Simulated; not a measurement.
Structure of TmSe:

```
CELL_PARAMETERS angstrom
5.68973 0.00000 0.00000
0.00000 5.68973 0.00000
0.00000 0.00000 5.68973
ATOMIC_POSITIONS crystal
Tm 0.50000 0.00000 0.00000
Se 0.00000 0.00000 0.00000
Tm 0.50000 0.50000 0.50000
Se 0.00000 0.50000 0.50000
Tm 0.00000 0.00000 0.50000
Se 0.50000 0.00000 0.50000
Tm 0.00000 0.50000 0.00000
Se 0.50000 0.50000 0.00000
```

Basis of the simulation: the input geometry of an electronic-structure calculation (not necessarily at equilibrium).

Q: Predict radii and indices of the first 5 visible rings (3 % of the strongest or more) for λ = 0.1665 Å and a flat detector at 660 mm.

A:
```json
{"ring": "1", "radius": "33.5 mm", "2θ (°)": "2.90", "d (Å)": "3.28", "hkl": "111"}
{"ring": "2", "radius": "38.7 mm", "2θ (°)": "3.35", "d (Å)": "2.84", "hkl": "200"}
{"ring": "3", "radius": "54.8 mm", "2θ (°)": "4.74", "d (Å)": "2.01", "hkl": "220"}
{"ring": "4", "radius": "64.3 mm", "2θ (°)": "5.56", "d (Å)": "1.716", "hkl": "311"}
{"ring": "5", "radius": "67.2 mm", "2θ (°)": "5.81", "d (Å)": "1.642", "hkl": "222"}
```

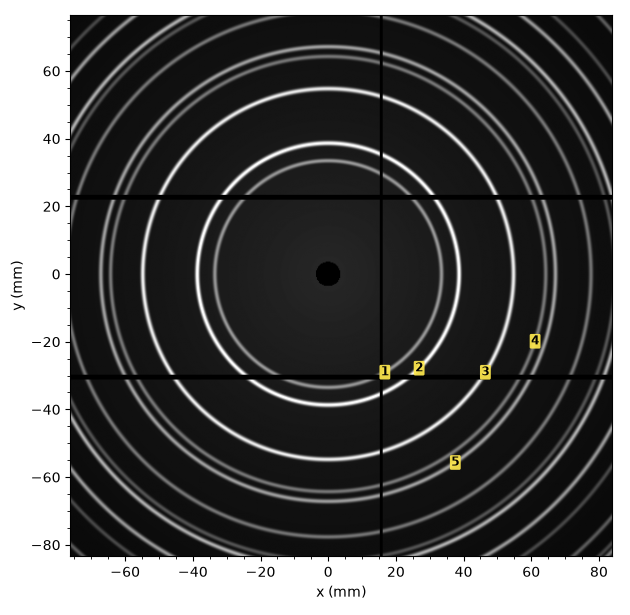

Simulated X-ray powder rings on a flat area detector normal to the beam: λ = 0.1665 Å, sample-to-detector distance 660 mm, axes in mm from the beam centre, for a fine-grained powder without texture. Kinematic intensities with B = 1.0 Å² for all atoms, without absorption; brightness goes as intensity to the power 0.4, clipped at the top. Reflections closer than the ring width show as one ring. The numbers mark the rings of the table.

Cost: the PBEsol single point behind this (2 atoms in its input) took 14 s of wall time on 4 threads of Arm Neoverse N1. The command was `dft run input.yaml --threads 4 --pin off --max-ram 8192MiB --backend cpu --events-out ev --progress --plain --runs-dir out`. The host was shared, and the program was a development build.
